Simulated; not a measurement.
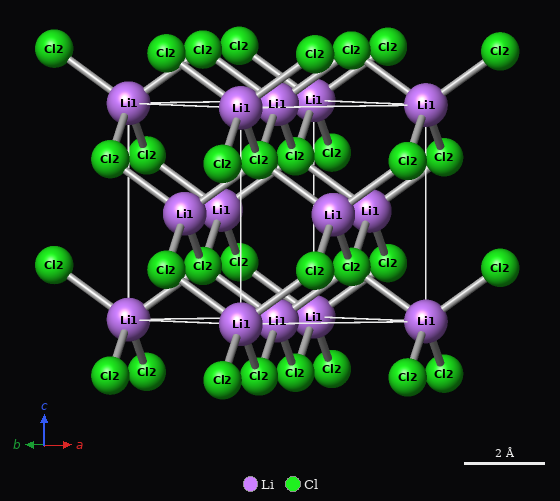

Reference structure: solid LiCl (built on the zincblende type) at its r2SCAN-relaxed geometry. The picture is a ball-and-stick view of the conventional cell (4 times the calculation's cell), seen from a free direction. Lengths and directions refer to the drawn axes.

Level of theory: DFT, r2SCAN, plane waves, PAW. (plane-wave cutoff 500 eV; k-point mesh 8 × 8 × 8; occupations fixed; no spin polarisation)

Now this is done to it. The cell is strained by +3.0 % along a and none across it (volume +3.0 %). The atoms were relaxed with r2SCAN under that strain, and this is a single point on that geometry.

Input
```yaml
crystal:
  lattice:
    - [0.0, 2.7330425439, 2.7330425439]
    - [2.8150338202, 0.0, 2.7330425439]
    - [2.8150338202, 2.7330425439, 0.0]
  atoms:
    - { symbol: Li, position: [0.0, 0.0, 0.0] }
    - { symbol: Cl, position: [0.25, 0.25, 0.25] }
kpoints:
  mp_grid: { grid: [8, 8, 8] }
  band_path:
    path:
      - [0.0, 0.0, 0.0]
      - [-0.5, -0.5, 0.0]
      - [-0.375, -0.375, 0.25]
      - [-0.375, 0.0, 0.375]
      - [0.0, 0.0, 0.5]
      - [-0.5, -0.25, 0.25]
    npoints: 1
hamiltonian:
  xc: r2scan
scf:
  occupations: { method: fixed }
  n_extra_bands: 4
output:
  forces: true
  stress: true
  eigenvalues: true
```

Run as
```bash
dft run input.yaml --threads 4 --pin off --max-ram 4608MiB --backend cpu --events-out ev --progress --plain --runs-dir out
```

> What does the calculation give for the changed structure?

Among the bonded contacts that change: Cl–Li 2.367 → 2.391 Å. The space group (tolerance 0.01 Å) goes from F-43m (No. 216) to I-4m2 (No. 119). Energy change: +1.8 meV per atom. Pressure: 0.0 GPa before, −0.7 GPa after. The principal stresses (compression positive) are −0.9 GPa along a and −0.6 GPa across it. All forces vanish by symmetry.

Drawn alike, the variant:

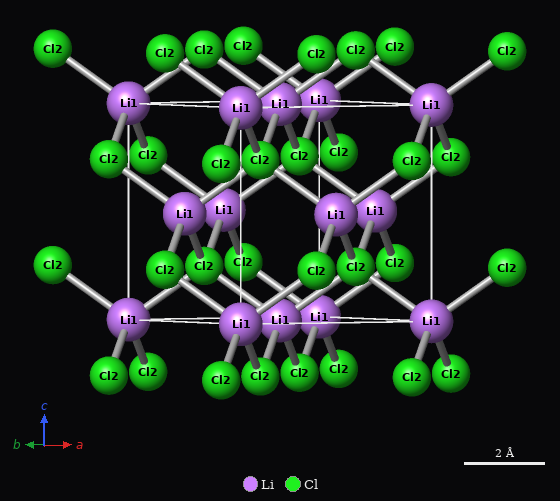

Of two timed runs behind this (r2SCAN single point; inputs of 2 atoms), the shorter took 2 s of wall time and the longer 2.3 s, on 4 threads of Arm Neoverse V1. The hosts were shared, and the program was a development build.
